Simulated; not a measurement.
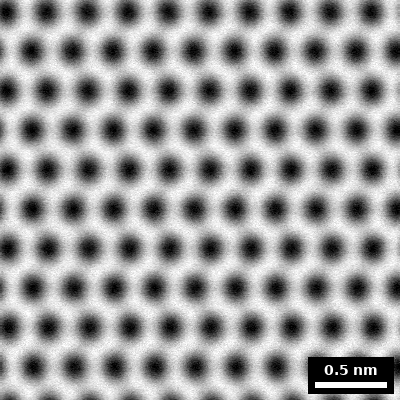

Phase-contrast TEM-like image of Sn (P6_3/mmc, No. 194) along [100]. Simulated in the weak-phase-object approximation with neutral-atom potentials: 300 kV, Cs = 1.20 mm, defocus −583 Å (negative is underfocus), defocus spread 40 Å, aperture 0.49 1/Å. Shot noise and a slight drift were added. Atomic positions: coordinates from a relaxation at fixed volume with DFT HSE06, scalar-relativistic, plane waves, PAW; the starting structure was generated, so it need not be a known form of this composition.

**What point resolution do these settings give, and which lattice spacings pass?**

About 2.0 Å (0.66 |Cs|^(1/4) λ^(3/4) with λ = 0.0197 Å). The spacings that carry visible contrast are {100} at 2.88 Å, {002} at 2.80 Å, {101} at 2.56 Å.

**Do the atom columns appear dark or bright, and why?**

Dark. With positive Cs and underfocus sin χ is negative over the pass band, so the strongest columns (Sn) come out darker than the background.

Run time: the HSE06 fixed-volume relaxation behind this (2 atoms in its input) took 72 s of wall time on 4 threads (processor not recorded). The program was a development build.
